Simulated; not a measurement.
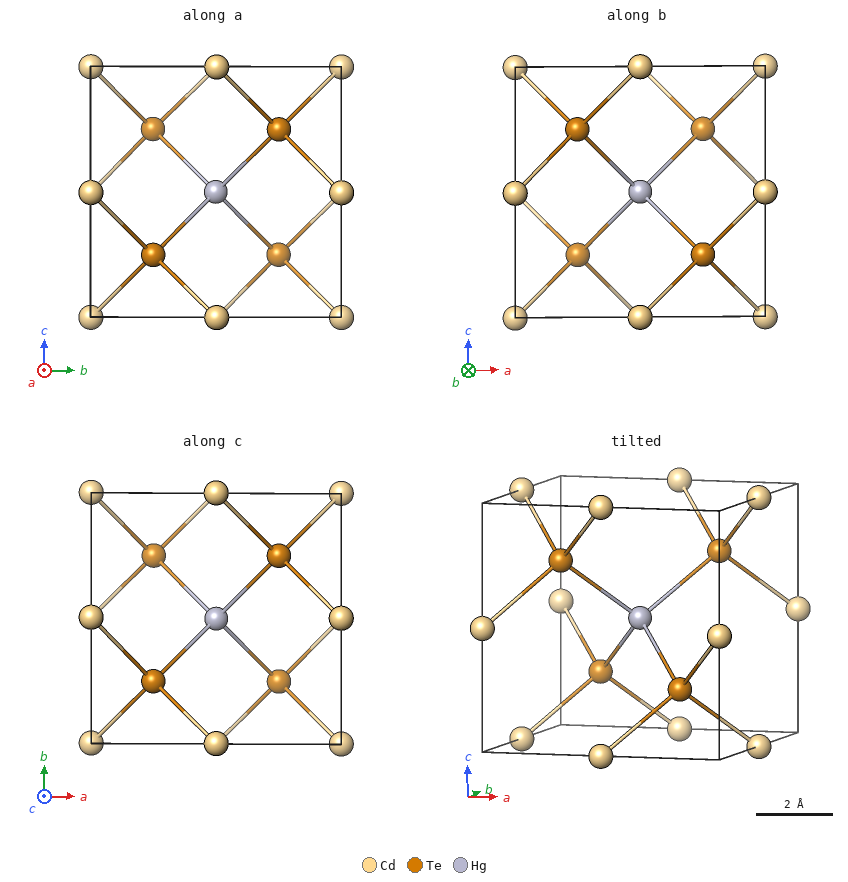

The crystal in a ball-and-stick representation, seen along the a axis, along the b axis, along the c axis and slightly off an axis. The frame is the unit cell; atoms at its boundary are shown with their periodic copies.

Lattice parameters: a = 6.615 Å, b = 6.631 Å, c = 6.629 Å, α = 90.04°, β = 89.68°, γ = 90.24°. Put a along x and b in the xy plane.

Question: Write down what is shown as a POSCAR file, with free fractional coordinates to two decimals.

Answer:
```
Cd Te Hg
1.0
     6.615    0.000    0.000
    -0.027    6.631    0.000
     0.037   -0.005    6.629
Cd Te Hg
3 4 1
Direct
  0.00 0.00 0.50
  0.50 0.00 0.00
  0.00 0.50 0.00
  0.25 0.25 0.75
  0.25 0.75 0.25
  0.75 0.25 0.25
  0.75 0.75 0.75
  0.50 0.50 0.50
```

The initial geometry was a structure type filled with these elements by a generator (whether the compound takes this form wasn't checked). What is shown is the relaxed result from DFT PBE, scalar-relativistic, plane waves, PAW.

Time and hardware: the PBE cell relaxation behind this (8 atoms in its input) needed 33 s on 4 threads of AMD EPYC 9R45 (Zen 5), with a peak memory of 1.3 GiB. The host was shared, so the time is rough. The program was a development build.
